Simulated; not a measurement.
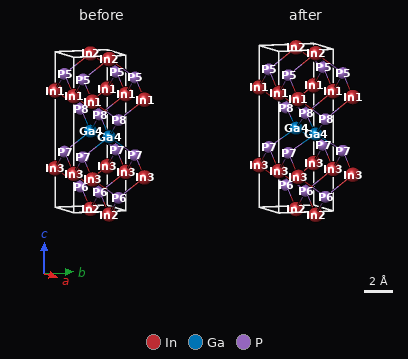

The structure of a crystal of In₃GaP₄ (a generated structure, set up in P-4m2) (coarse preliminary run) before (left) and after (right) a relaxation, at one scale.

A ball-and-stick model of the cell of the calculation, repeated 2 × 1 × 1 with one cell outlined, seen slightly off an axis.

The calculation used an electronic-structure code, DFT PBE, scalar-relativistic, plane waves, PAW. Settings: plane-wave cutoff 420 eV; k-point mesh 4 × 4 × 2; occupations gaussian; smearing width 0.1 eV; no spin polarisation; cell and atoms relaxed; force threshold 0.04 eV/Å; at most 70 steps.

What changed between the two?

Answer. The largest moves relative to the cell, 0.18 Å, are those of P7 and P8. P8 goes along −c. Largest moves by element: P 0.18 Å, In 0.11 Å. Ga stays in place. Cell: a = b 3.957 → 4.145 Å (+4.8 %), c 11.191 → 11.636 Å (+4.0 %). Volume +14.1 %. Near-neighbour distances that change, for instance: In1–P8 2.423 → 2.570 Å, In1–P5 2.423 → 2.564 Å, Ga4–P7 2.423 → 2.435 Å. Bond angles that change, for instance: Ga4–P7–Ga4 109.5° → 116.7°, P7–Ga4–P7 109.5° → 116.7°, P7–Ga4–P8 109.5° → 106.0°. The space group stays P-4m2 (No. 115). After 2 accepted moves (3 points after the start) the energy has fallen by 141 meV per atom. The largest force component goes from 1.8 to 0.029 eV/Å. Pressure: 12.29 GPa at the start and 0.02 GPa at the end. At 1 point the geometry stayed and the basis and grid were re-selected for the new cell (energy shift of 1.0 meV per atom at most each time). The run took 36 s on 1 thread of Intel(R) Xeon(R) Processor @ 2.70GHz, on a shared host, peak memory 0.46 GiB.
